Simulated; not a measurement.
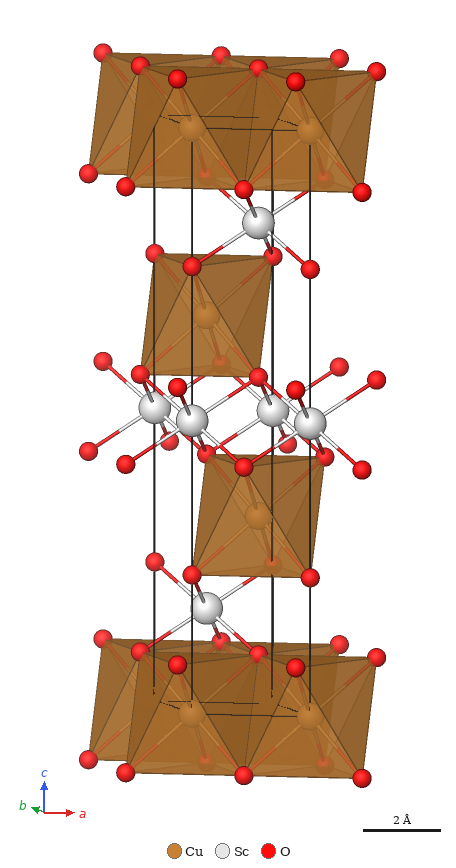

Crystal structure, polyhedral style, seen slightly off an axis. The wireframe shows the conventional unit cell. Some atoms of the next cells are drawn as well.

ScCuO₂, α-NaFeO₂ type, space group R-3m (No. 166), a = 3.177 Å, b = 3.177 Å, c = 15.513 Å, α = 90.00°, β = 90.00°, γ = 120.00°. The model was built from a structure type filled with these elements by a generator (whether the compound takes this form wasn't checked). The cell was then strained or its atoms displaced on purpose. The program was used for an electronic-structure calculation on it.

This one geometry was computed with an electronic-structure code (DFT, plane waves, PAW) at three levels of theory: HSE06, r2SCAN and PBE. It was relaxed with r2SCAN and then strained.

Q: Which level gives the highest pressure at this volume, and what does that say about its equilibrium volume?

A: Highest: PBE (-0.8 GPa), which points to the largest equilibrium volume. Lowest, with the smallest volume: r2SCAN (-4.9 GPa). Levels within 0.5 GPa of each other can't be told apart.

Q: How does the band gap change with the level of theory?

A: PBE: a gap of 0.66 eV, indirect; r2SCAN: a gap of 1.08 eV, indirect; HSE06: a gap of 2.67 eV, indirect.

Q: Collect the results in a table.

A:
| level | cutoff (eV) | k-mesh of the run's cell | gap (eV) | pressure (GPa) |
| --- | --- | --- | --- | --- |
| HSE06 | 420 | 6×6×6 | 2.67 | -4.3 |
| r2SCAN | 500 | 10×10×10 | 1.08 | -4.9 |
| PBE | 420 | 10×10×10 | 0.66 | -0.8 |

Gaps are taken on the k-mesh, the band path or extra points of each run.

Wall-clock times with 4 atoms in the input: PBE single point, 8.5 s; r2SCAN single point, 24 s; HSE06 single point, 4.9 min. They ran on 2 threads of Arm Neoverse N1. Launch command: `dft run input.yaml --threads 2 --pin off --max-ram 2211MiB --backend cpu --events-out ev --progress --plain --runs-dir out`. The times give a sense of scale, and aren't a controlled comparison. The hosts were shared with other jobs. The program was a development build.
